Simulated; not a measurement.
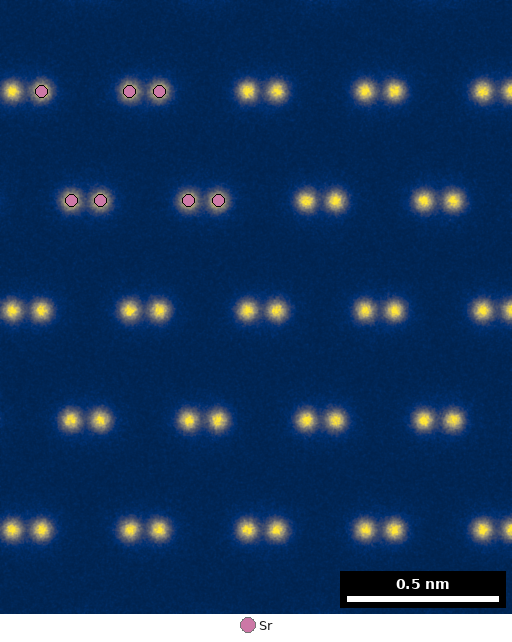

Z-contrast image of Sr (I4_1/amd, No. 141) along [100]. The image is simulated as a sum over atoms of Z^1.7, blurred by a 0.50 Å probe (no channelling). The probe carries 25 % of its weight in a tail 2.5 times as wide. Shot noise was added. Model: the end point of a relaxation with the program, DFT PBEsol, scalar-relativistic, plane waves, PAW; the starting structure was generated, so it need not be a known form of this composition.

Coloured dots in one corner mark the columns of the model.

### Describe what the image shows.

The columns repeat on a centred rectangular net of 3.90 × 7.27 Å (plane group c2mm). All columns are alike (Sr). The shortest distance between visible columns is 0.98 Å in projection. Along the beam the structure repeats every 7.27 Å (by the cell; the image doesn't show it).

The PBEsol cell relaxation behind this (2 atoms in its input) needed 75 s of wall time on one thread (processor not recorded). The program was a development build.
